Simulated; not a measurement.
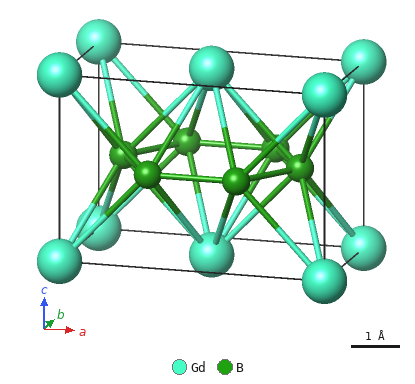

We look at a ball-and-stick model of the crystal slightly off an axis. Thin lines show the conventional unit cell, with boundary atoms drawn in all their periodic places.

Lattice: a = 5.70 Å, b = 3.29 Å, c = 3.98 Å, α = 90.00°, β = 91.15°, γ = 90.00°.

Which compound is drawn?

GdB$_{2}$. The cell holds 2 Gd, 4 B, counting shared atoms by their share.

Which crystal system and lattice type is this?

Base-centred monoclinic.

Identify the space group.

C2/m (No. 12), with Gd on 2a and B on 4i.

Origin of the cell: a structure type known for this compound. The cell was then strained or its atoms displaced on purpose. It was run through an electronic-structure code as a DFT input.

The r2SCAN single point behind this (3 atoms in its input) needed 45 s of wall time on 2 threads of Intel Xeon Platinum 8175M (Skylake/Cascade Lake), with a peak memory of 0.87 GiB. The host was shared, and the program was a development build.
